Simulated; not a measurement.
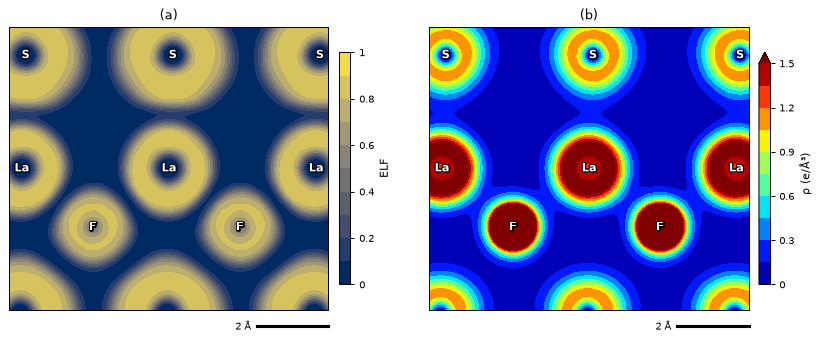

Figure 1: LaSF. (a) electron localisation function; (b) valence pseudo-density on the (100) plane of the conventional cell.

Space group P1; a generated structure, not necessarily the stable one; not relaxed (largest force 0.9 eV/Å).

These are results of DFT, PAW plane waves, r2SCAN, not measurements.

In a PAW calculation such maps are meaningful between the atoms, not at the nuclei.

### Read the bonding off the picture.

The plane passes through La, S and F nuclei. La–F (2.67 Å): the density is about 0.22 e/Å³ at the midpoint, with its minimum of 0.19 e/Å³ about 1.5 Å from La; the ELF is about 0.10 at the midpoint; an ionic contact with no shared pair. Between the atoms the lowest density in this plane is 0.03 e/Å³. The features right at La lie inside the PAW spheres, where the map follows smoothed inner orbitals and isn't to be read closely.

Time and hardware: the run behind this (6 atoms in its input) needed 51 s (wall time) on 2 threads of Arm Neoverse N1, with a peak memory of 0.57 GiB. The host was shared with other jobs. The program was a development build.
